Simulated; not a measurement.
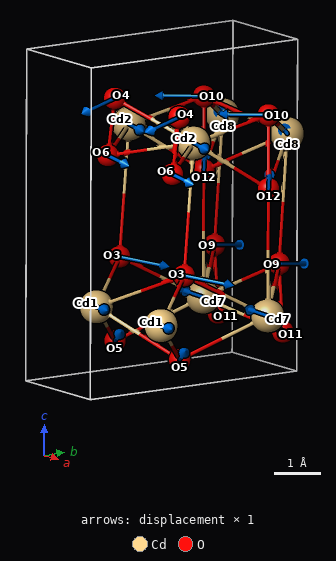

This is a relaxation of a crystal of CdO₂ (built on the MoS2-164 type type). The starting structure is drawn; blue arrows show the displacements (the part carried along by the change of the cell is left out), at their true length.

Style: ball-and-stick. Shown: the cell of the calculation, repeated 2 × 1 × 1 with one cell outlined, slightly off an axis.

Case: shaken.

All numbers below come from an electronic-structure code, DFT, PBEsol, plane waves, PAW.

The input:
```yaml
crystal:
  lattice:
    - [3.7097814151, -0.0037221074, 0.0146932218]
    - [-3.7162283098, 6.419091504, -0.0551989454]
    - [0.0290264313, -0.0461989787, 7.3168434362]
  atoms:
    - { symbol: Cd, position: [0.6503212016, 0.1381515924, 0.2481732263] }
    - { symbol: Cd, position: [0.3596200574, 0.3844714074, 0.7609501898] }
    - { symbol: O, position: [0.3567729926, 0.3414055736, 0.3645744758] }
    - { symbol: O, position: [0.7797483174, 0.1826082123, 0.8798431013] }
    - { symbol: O, position: [0.3034880622, 0.3375697588, 0.1085315352] }
    - { symbol: O, position: [0.7225519506, 0.1684990637, 0.7057380245] }
    - { symbol: Cd, position: [0.6513677056, 0.6547643362, 0.2328179686] }
    - { symbol: Cd, position: [0.3142484608, 0.8527843396, 0.7460862667] }
    - { symbol: O, position: [0.2863498492, 0.8236471762, 0.3550482106] }
    - { symbol: O, position: [0.5892101631, 0.6745416006, 0.8333238194] }
    - { symbol: O, position: [0.3276381796, 0.8304647887, 0.151191679] }
    - { symbol: O, position: [0.6671712289, 0.651801403, 0.6168556369] }
kpoints:
  mp_grid: { grid: [6, 6, 4] }
hamiltonian:
  xc: pbesol
scf:
  occupations: { method: fermi_dirac, width: 0.05 }
relax:
  f_tol: 0.01
  cell: {}
  max_steps: 120
```

**Describe the change and its energy.**

After 25 accepted moves (28 points after the start) the energy has fallen by 7.519 eV per cell of the calculation. Largest force component: 8.3 eV/Å at the start, 0.001 eV/Å at the end. The pressure goes from 8.97 to 0.00 GPa. At 3 points the geometry stayed and the basis and grid were re-selected for the new cell (energy shift of 0.366 eV per cell of the calculation at most each time). The atom that moves furthest relative to the cell is O9 (1.30 Å roughly along [−1 2 0]). By element the largest moves are O 1.30 Å, Cd 0.95 Å. The drawn cell changes as follows: a 3.710 → 3.489 Å (−5.9 %), b 7.417 → 8.889 Å (+19.8 %), c 7.317 → 5.297 Å (−27.6 %), α 90.9° → 90.0°, β 89.5° → 90.0°, γ 120.1° → 113.1°; the volume changes by −13.2 %. Among the contacts that change: O3–Cd7 4.264 → 2.303 Å, Cd1–O9 4.151 → 2.303 Å, Cd2–O10 3.984 → 2.303 Å, O4–Cd8 3.955 → 2.303 Å. New near contacts form: Cd1–O9 (4.15 → 2.30 Å), Cd2–O10 (3.98 → 2.30 Å), O3–Cd7 (4.26 → 2.30 Å), O4–Cd8 (3.96 → 2.30 Å). Near contacts open: Cd1–O11 (2.09 → 3.20 Å), Cd1–O3 (2.40 → 3.20 Å), Cd1–O3 (2.43 → 3.20 Å), Cd2–O12 (2.03 → 3.20 Å). Among the angles between lasting bonds that change: Cd8–O12–O10 55.4° → 113.8°, O3–Cd7–O11 126.6° → 180.0°, O6–O4–Cd8 60.8° → 113.8°. The space group (tolerance 0.01 Å) goes from P1 (No. 1) to Pnnm (No. 58).

Run time: the PBEsol relaxation behind this (12 atoms in its input) took 7.3 min of wall time on one NVIDIA H100 GPU, with 2 threads of AMD EPYC 7R13 (Zen 3). The host was shared, and the program was a development build.
